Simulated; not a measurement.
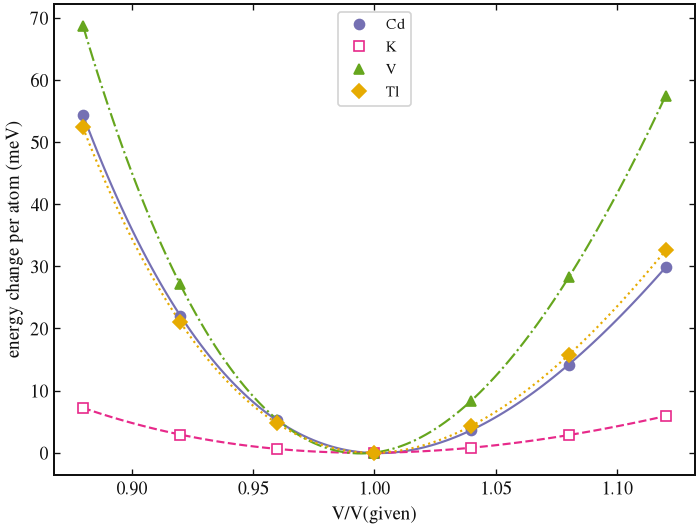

Plotted: energy change per atom against V/V(given), with one curve for each element, for Cd, K, Tl and V (all in space group Fd-3m (No. 227)).

Computed with an electronic-structure code: plane-wave DFT, scalar-relativistic PAW made under PBE with cores redone for the functional, no dispersion; the given relaxed cell is scaled uniformly, energy at zero smearing counts from the unscaled cell, pressure at the given Fermi-Dirac smearing is positive in compression. Level: LDA, no spin polarisation.

- wave cutoff: 420 eV
- smearing width: 0.1 eV

Settings that differ: Cd: k mesh 10×10×10; K: k mesh 7×7×7; V: k mesh 17×17×17; Tl: k mesh 9×9×9; V(given) differs: Cd 31.39 Å³/atom, K 96.29 Å³/atom, V 16.60 Å³/atom, Tl 38.41 Å³/atom.

### Order the curves by fitted bulk modulus, smallest first.

K 1.5, Tl 23.6, Cd 28.1, V 84.0 GPa.

Time and hardware: 28 timed runs behind this (inputs of 2 atoms) took 1.2 to 3.2 s of wall time each (median 2 s), on 2 threads (processor not recorded). The program was a development build.
